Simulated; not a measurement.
Geometry relaxation, with input and output: TaN (part 1 of 2)

The run: geometry relaxation of TaN (Fm-3m, 2 atoms in the cell). Method and program: DFT, PBE, PAW with the program's default frozen-core files, scalar-relativistic, no spin polarisation.

The structure was built on a prototype by a generator; it need not be a known phase. It belongs to a series of runs on one base structure; here: cell relaxed at zero pressure. Figures and captions count atoms from 1; the log counts them from 0 in places.

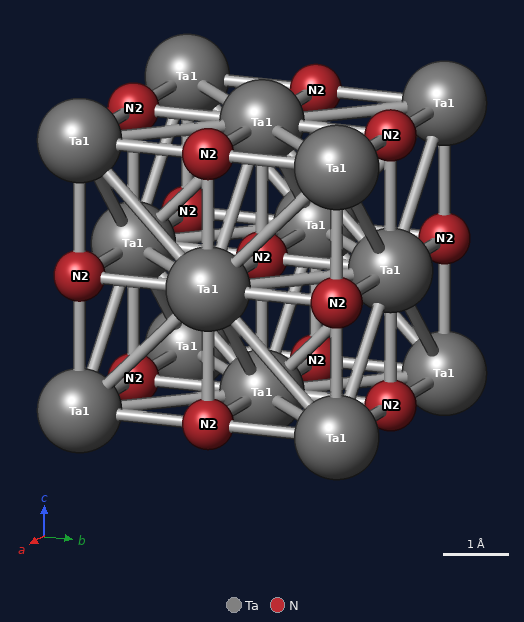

The input geometry (ball-and-stick view of the cell 4 times as large as that of the calculation, set on its symmetry axes, seen slightly off an axis; atoms are numbered from 1 in the order of the input). An atom can appear more than once, as a periodic image. Near neighbours in the periodic cell (some may lie outside the picture): Ta has 6 N at 2.15 Å and 12 Ta at 3.05 Å; N has 6 Ta at 2.15 Å.

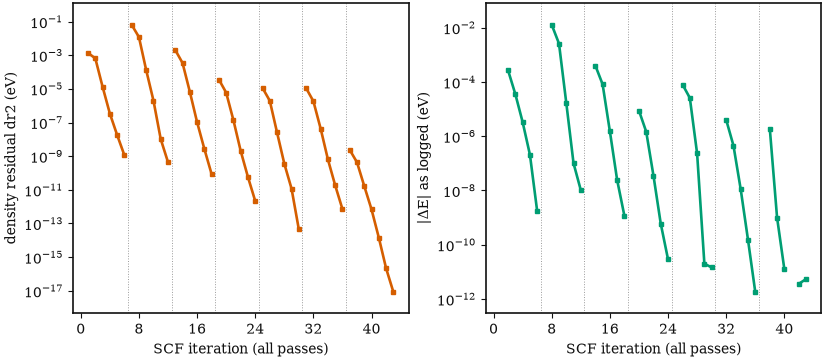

Convergence of the self-consistent field: density residual dr2 and size of the energy change against the SCF iteration. The dotted lines part the SCF passes of the relaxation: geometry steps, rejected trials and re-solves on a re-selected basis. The 7 passes take 6 to 7 iterations each, 43 in all.

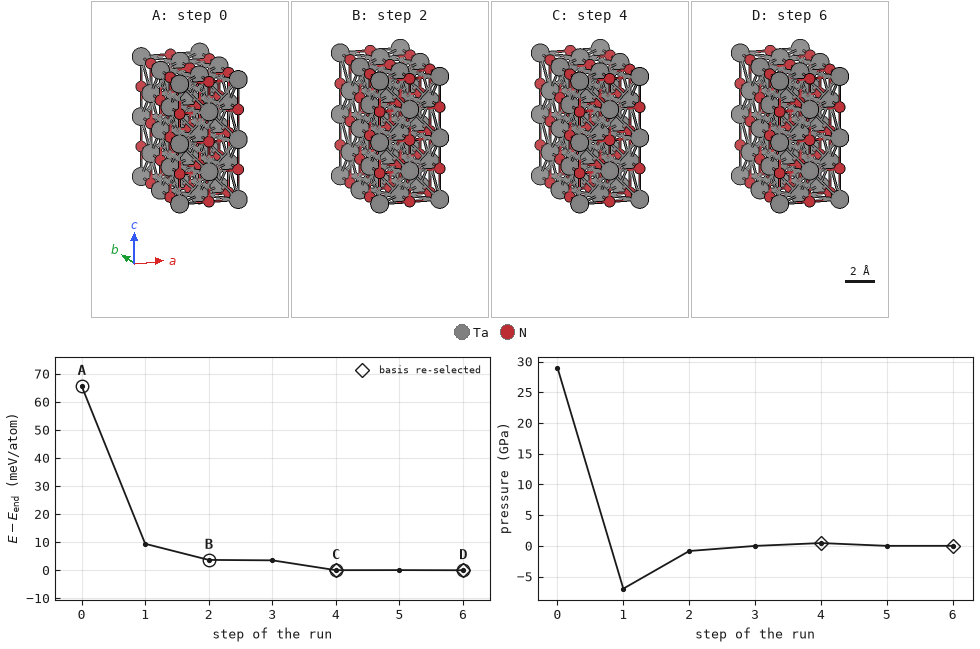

Frames of the relaxation (ball-and-stick view of the cell 4 times as large as that of the calculation, set on its symmetry axes, repeated 1 × 2 × 2, seen slightly off an axis) above the curves, on which the letters mark them (the first geometry is step 0 here and step 1 in the log).

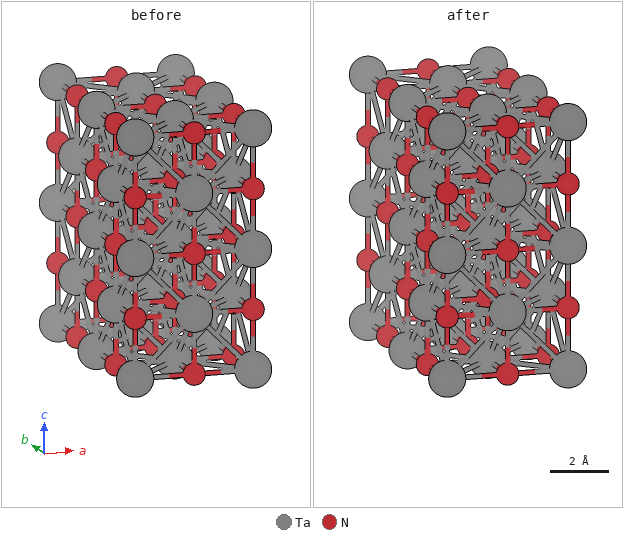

Before (left) and after (right) the relaxation, at one scale (ball-and-stick view of the cell 4 times as large as that of the calculation, set on its symmetry axes, repeated 1 × 2 × 2, seen slightly off an axis). The energy falls by 65.6 meV per atom in 4 geometry steps. All forces vanish by symmetry, so only the cell relaxes. Pressure: 29.02 GPa at the start and 0.01 GPa at the end. The basis was re-selected once at an unchanged geometry, which shifts the energy a little without any move. The atoms keep their places relative to the cell (all moves are under 0.005 Å). The drawn cell changes as follows: a = b = c 4.309 → 4.417 Å (+2.5 %); the volume changes by +7.8 %. Among the contacts that change: Ta1–Ta1 3.047 → 3.124 Å, Ta1–N2 2.154 → 2.209 Å. The space group stays Fm-3m (No. 225). The energy change given includes the shifts at the re-selections in mid-walk, which come without any move. A last SCF at the same geometry on a re-selected plane-wave basis shifts the energy by next to nothing (0.0 meV per atom). (Atoms are counted from 1 in the order of the input.)

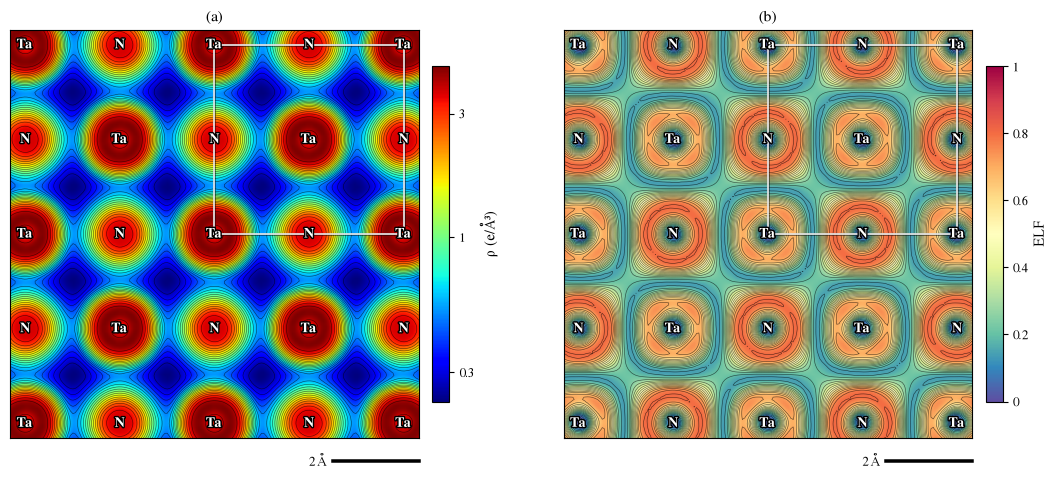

(a) valence pseudo-density; (b) electron localisation function on the (001) plane of the conventional cell. The section cuts through Ta and N sites. Ta–N (2.21 Å): ρ is about 0.53 e/Å³ halfway; the ELF is about 0.15 at the midpoint; no shared pair; the contact is polar. Ta–Ta (3.12 Å): ρ at the midpoint is about 0.23 e/Å³; the ELF is about 0.20 at the midpoint (no localised pair between them). Away from the nuclei the density in this plane falls to 0.23 e/Å³ at its lowest. The strong features right at Ta lie inside the PAW spheres (semicore, d or f shells) and say nothing about bonding. In a PAW calculation such maps are meaningful between the atoms, not at the nuclei.

These pictures come from the run below.

**Input**
```yaml
crystal:
  lattice:
    - [0.0, 2.15443469, 2.15443469]
    - [2.15443469, 0.0, 2.15443469]
    - [2.15443469, 2.15443469, 0.0]
  atoms:
    - { symbol: Ta, position: [0.0, 0.0, 0.0] }
    - { symbol: "N", position: [0.5, 0.5, 0.5] }
kpoints:
  mp_grid: { grid: [16, 16, 16] }
scf:
  occupations: { method: fermi_dirac, width: 0.08 }
hamiltonian:
  xc: pbe
  pseudopotentials: { kind: paw }
output:
  forces: true
  stress: true
  write_density: true
  write_potential: true
  elf: true
  volumetric_format: npy
relax:
  f_tol: 0.005
  max_steps: 40
  cell: {}
```

Run as:
```bash
dft run input.yaml --threads 1 --pin off --max-ram 3584MiB --backend cpu --events-out ev --progress --plain --runs-dir out
```

**Output**
```
Engine: dft, aarch64-unknown-linux-gnu
Pseudopotentials: kind: paw
Pseudopotential: Ta, paw, valence charge 13, recommended cutoff 420 eV (normal), Ta.paw
Pseudopotential: N, paw, valence charge 5, recommended cutoff 420 eV (normal), N.paw
Functional definition: PBE
  parameter kappa = 0.804
  parameter beta = 0.06672455060314922
  exchange = pbe_x(kappa = kappa, mu = beta*pi^2/3)
  correlation = pbe_c(beta = beta)
Crystal: 2 atoms, lattice volume = 20.000 Å³
Basis set: ecut = 420 eV, 387 PW (Γ), exchange–correlation on 48×48×48 points (8 copies of the dense FFT grid, shifted against one another)
Bands: 13, of which v1, the nominal top of the filled ones, is band 9 counted from 1 (8 counted from 0)
Symmetry: 48 space group operations
Space group: Fm-3m (ITA 225), of the structure as read, at distance tolerance 2.7e-5 Å
k-points: 145 of 4096
Non-local potential: Ta, projectors of the file, l = 0: 3, l = 1: 2, l = 2: 2, l = 3: 1
Non-local potential: N, projectors of the file, l = 0: 2, l = 1: 2, l = 2: 1
PAW form: soft (Blöchl's): semilocal exchange-correlation on the pseudo side does not see the compensation charge
PAW one-centre angular grid: Ta, 590 points (default); XC on 64 Gauss nodes
PAW one-centre angular grid: N, 110 points (default); XC on 64 Gauss nodes
Initial density: superposition of atomic densities (neutral atoms: chi_scale 0, normalization atom), corrected by the library's trained network
Initial wavefunctions: pseudopotential atomic-orbital guess
Functional: x = pbe(κ = 0.804, μ = 0.2195149727645171), c = pbe(β = 0.06672455060314922)
SCF iter   1: F=—  HF=-10317.794106 eV  |F-HF|=—  |Δ(HF+E_count)|=         —  Δρ=2.67e-3  dr2=1.37e-3  ethr=1.77e-3  ⟨swp⟩=5.9  Hψ=22380  notcnv=0  defer=88
automatic band count: the SCF goes on with 17 bands, as 13 were too few: the levels above may hold too much charge
preconditioner: auto → none  [metal: Δε(μ)=0.009 eV  Ē_g=16.334 eV  σ=0.080 eV  W_gap=0.03  n_scr=8 (ndim 8)  ℏωp=26.3 eV  f_vac=0.000  D(μ)=0.90/eV (n_scr^D=8)  sad-step TF]
SCF iter   2: F=—  HF=-10317.793840 eV  |F-HF|=—  |Δ(HF+E_count)|=   2.66e-4  Δρ=1.75e-3  dr2=6.55e-4  ethr=7.59e-6  ⟨swp⟩=1.3  Hψ=3782  notcnv=0  defer=87
SCF iter   3: F=—  HF=-10317.793805 eV  |F-HF|=—  |Δ(HF+E_count)|=   3.52e-5  Δρ=3.35e-4  dr2=1.34e-5  ethr=3.64e-6  ⟨swp⟩=2.2  Hψ=2917  notcnv=0  defer=87
SCF iter   4: F=—  HF=-10317.793802 eV  |F-HF|=—  |Δ(HF+E_count)|=   3.31e-6  Δρ=5.35e-5  dr2=3.44e-7  ethr=7.46e-8  ⟨swp⟩=2.2  Hψ=3381  notcnv=0  defer=87
iter 5 did not close the SCF: its close was put off for the readings that it lacked (scf_convergence_deferred on its scf_iter line)
SCF iter   5: F=-10317.793802 eV  HF=-10317.793802 eV  |F-HF|=9.51e-9  |Δ(HF+E_count)|=   2.10e-7  Δρ=1.16e-5  dr2=1.83e-8  ethr=1.91e-9  ⟨swp⟩=2.4  Hψ=3334  notcnv=0  defer=87
SCF iter   6: F=-10317.793802 eV  HF=-10317.793802 eV  |F-HF|=6.00e-10  |Δ(HF+E_count)|=   1.73e-9  Δρ=3.31e-6  dr2=1.14e-9  ethr=1.02e-10  ⟨swp⟩=5.6  Hψ=10718  notcnv=0
SCF 1 converged in 6 iterations: F = -10317.793802 eV  dr2 = 1.14e-9
  greatest PAW one-centre occupation: 0.999 electrons in one spin orbital (limit 2), on the Ta atom at site 0 (counted from 0), in its partial waves of l = 0
relax step   1: F+E_penalty+E_count = -10317.79380181 eV  Δ(F+E_penalty+E_count) = +0.000e0 eV  max|allowed force component| = 5.949e-30 eV/Å  Δτ_max = 0.0000 Å  P = +29.022 GPa  Ω = 20.000 Å³  (6 SCF iters, dr2 threshold 1.00e-7 eV, accepted)
Crystal: 2 atoms, lattice volume = 21.989 Å³
Basis set: ecut = 420 eV, 411 PW (Γ), exchange–correlation on 48×48×48 points (8 copies of the dense FFT grid, shifted against one another)
Bands: 17, of which v1, the nominal top of the filled ones, is band 9 counted from 1 (8 counted from 0)
Initial density: handed on by an earlier stage of this run
Initial wavefunctions: those handed on with the density
iter 1 solved again at ethr=3.59e-4 eV; its pass at ethr=3.10e-3 eV (dr2=6.47e-2 eV) is discarded
SCF iter   1: F=—  HF=-10317.921732 eV  |F-HF|=—  |Δ(HF+E_count)|=         —  Δρ=1.70e-2  dr2=6.49e-2  ethr=3.59e-4  ⟨swp⟩=1.5  Hψ=15352  notcnv=0
preconditioner: auto → none  [metal: Δε(μ)=0.005 eV  Ē_g=15.076 eV  σ=0.080 eV  W_gap=0.01  n_scr=8 (ndim 8)  ℏωp=25.0 eV  f_vac=0.000  D(μ)=0.99/eV (n_scr^D=14)]
SCF iter   2: F=—  HF=-10317.908905 eV  |F-HF|=—  |Δ(HF+E_count)|=   1.28e-2  Δρ=6.83e-3  dr2=1.21e-2  ethr=3.59e-4  ⟨swp⟩=2.0  Hψ=2995  notcnv=0
SCF iter   3: F=—  HF=-10317.906307 eV  |F-HF|=—  |Δ(HF+E_count)|=   2.60e-3  Δρ=7.96e-4  dr2=1.30e-4  ethr=6.73e-5  ⟨swp⟩=1.2  Hψ=2556  notcnv=0
SCF iter   4: F=—  HF=-10317.906290 eV  |F-HF|=—  |Δ(HF+E_count)|=   1.71e-5  Δρ=1.08e-4  dr2=2.01e-6  ethr=7.22e-7  ⟨swp⟩=1.7  Hψ=2889  notcnv=0
iter 5 did not close the SCF: its close was put off for the readings that it lacked (scf_convergence_deferred on its scf_iter line)
SCF iter   5: F=-10317.906290 eV  HF=-10317.906290 eV  |F-HF|=1.02e-8  |Δ(HF+E_count)|=   1.01e-7  Δρ=1.02e-5  dr2=1.03e-8  ethr=1.11e-8  ⟨swp⟩=2.4  Hψ=3208  notcnv=0
SCF iter   6: F=-10317.906290 eV  HF=-10317.906290 eV  |F-HF|=3.58e-10  |Δ(HF+E_count)|=   1.03e-8  Δρ=1.46e-6  dr2=4.41e-10  ethr=5.74e-11  ⟨swp⟩=5.0  Hψ=10952  notcnv=0
SCF 2 converged in 6 iterations: F = -10317.906290 eV  dr2 = 4.41e-10
relax step   2: F+E_penalty+E_count = -10317.90628995 eV  Δ(F+E_penalty+E_count) = -1.125e-1 eV  max|allowed force component| = 2.025e-29 eV/Å  Δτ_max = 0.0000 Å  P = -6.961 GPa  Ω = 21.989 Å³  energy of the carried Pulay correction = -6.294e-3 eV  (6 SCF iters, dr2 threshold 2.00e-7 eV, accepted)
Crystal: 2 atoms, lattice volume = 21.574 Å³
iter 1 solved again at ethr=1.18e-5 eV; its pass at ethr=3.10e-3 eV (dr2=2.12e-3 eV) is discarded
SCF iter   1: F=—  HF=-10317.918270 eV  |F-HF|=—  |Δ(HF+E_count)|=         —  Δρ=3.08e-3  dr2=2.04e-3  ethr=1.18e-5  ⟨swp⟩=2.4  Hψ=14281  notcnv=0
preconditioner: auto → none  [metal: Δε(μ)=0.003 eV  Ē_g=15.387 eV  σ=0.080 eV  W_gap=0.01  n_scr=8 (ndim 8)  ℏωp=25.3 eV  f_vac=0.000  D(μ)=0.97/eV (n_scr^D=14)]
SCF iter   2: F=—  HF=-10317.917867 eV  |F-HF|=—  |Δ(HF+E_count)|=   4.03e-4  Δρ=1.17e-3  dr2=3.47e-4  ethr=1.13e-5  ⟨swp⟩=1.0  Hψ=2465  notcnv=0
SCF iter   3: F=—  HF=-10317.917785 eV  |F-HF|=—  |Δ(HF+E_count)|=   8.22e-5  Δρ=1.71e-4  dr2=6.80e-6  ethr=1.93e-6  ⟨swp⟩=1.0  Hψ=2490  notcnv=0
SCF iter   4: F=—  HF=-10317.917783 eV  |F-HF|=—  |Δ(HF+E_count)|=   1.52e-6  Δρ=2.44e-5  dr2=1.06e-7  ethr=3.78e-8  ⟨swp⟩=1.4  Hψ=2648  notcnv=0
iter 5 did not close the SCF: its close was put off for the readings that it lacked (scf_convergence_deferred on its scf_iter line)
SCF iter   5: F=-10317.917783 eV  HF=-10317.917783 eV  |F-HF|=1.18e-10  |Δ(HF+E_count)|=   2.43e-8  Δρ=4.76e-6  dr2=2.71e-9  ethr=5.92e-10  ⟨swp⟩=2.3  Hψ=3627  notcnv=0
SCF iter   6: F=-10317.917783 eV  HF=-10317.917783 eV  |F-HF|=6.55e-11  |Δ(HF+E_count)|=   1.16e-9  Δρ=7.95e-7  dr2=8.56e-11  ethr=1.51e-11  ⟨swp⟩=4.6  Hψ=10434  notcnv=0
SCF 3 converged in 6 iterations: F = -10317.917783 eV  dr2 = 8.56e-11
relax step   3: F+E_penalty+E_count = -10317.91778295 eV  Δ(F+E_penalty+E_count) = -1.149e-2 eV  max|allowed force component| = 3.533e-30 eV/Å  Δτ_max = 0.0000 Å  P = -0.833 GPa  Ω = 21.574 Å³  energy of the carried Pulay correction = -5.030e-3 eV  (6 SCF iters, dr2 threshold 2.00e-7 eV, accepted)
Crystal: 2 atoms, lattice volume = 21.521 Å³
iter 1 solved again at ethr=2.09e-7 eV; its pass at ethr=3.10e-3 eV (dr2=3.76e-5 eV) is discarded
SCF iter   1: F=—  HF=-10317.918095 eV  |F-HF|=—  |Δ(HF+E_count)|=         —  Δρ=4.09e-4  dr2=3.60e-5  ethr=2.09e-7  ⟨swp⟩=2.5  Hψ=13059  notcnv=0
preconditioner: auto → none  [metal: Δε(μ)=0.015 eV  Ē_g=15.414 eV  σ=0.080 eV  W_gap=0.05  n_scr=8 (ndim 8)  ℏωp=25.3 eV  f_vac=0.000  D(μ)=0.97/eV (n_scr^D=14)]
SCF iter   2: F=—  HF=-10317.918086 eV  |F-HF|=—  |Δ(HF+E_count)|=   8.79e-6  Δρ=1.53e-4  dr2=6.00e-6  ethr=2.00e-7  ⟨swp⟩=1.0  Hψ=2465  notcnv=0
iter 3 did not close the SCF: its close was put off for the readings that it lacked (scf_convergence_deferred on its scf_iter line)
SCF iter   3: F=-10317.918085 eV  HF=-10317.918085 eV  |F-HF|=9.76e-8  |Δ(HF+E_count)|=   1.46e-6  Δρ=2.42e-5  dr2=1.38e-7  ethr=3.34e-8  ⟨swp⟩=1.0  Hψ=2465  notcnv=0
iter 4 did not close the SCF: its close was put off for the readings that it lacked (scf_convergence_deferred on its scf_iter line)
SCF iter   4: F=-10317.918085 eV  HF=-10317.918085 eV  |F-HF|=9.00e-10  |Δ(HF+E_count)|=   3.48e-8  Δρ=3.37e-6  dr2=2.04e-9  ethr=7.68e-10  ⟨swp⟩=1.3  Hψ=2554  notcnv=0
iter 5 did not close the SCF: its close was put off for the readings that it lacked (scf_convergence_deferred on its scf_iter line)
SCF iter   5: F=-10317.918085 eV  HF=-10317.918085 eV  |F-HF|=3.64e-12  |Δ(HF+E_count)|=  5.95e-10  Δρ=6.86e-7  dr2=5.71e-11  ethr=1.13e-11  ⟨swp⟩=2.1  Hψ=3637  notcnv=0
SCF iter   6: F=-10317.918085 eV  HF=-10317.918085 eV  |F-HF|=9.09e-12  |Δ(HF+E_count)|=  2.91e-11  Δρ=1.25e-7  dr2=2.16e-12  ethr=1.00e-12  ⟨swp⟩=4.1  Hψ=9025  notcnv=0
SCF 4 converged in 6 iterations: F = -10317.918085 eV  dr2 = 2.16e-12
```

Run time: the run behind this (2 atoms in its input) took 17 s (wall time) on one thread of Arm Neoverse V2, with a peak memory of 0.38 GiB. The host was shared, and the program was a development build.
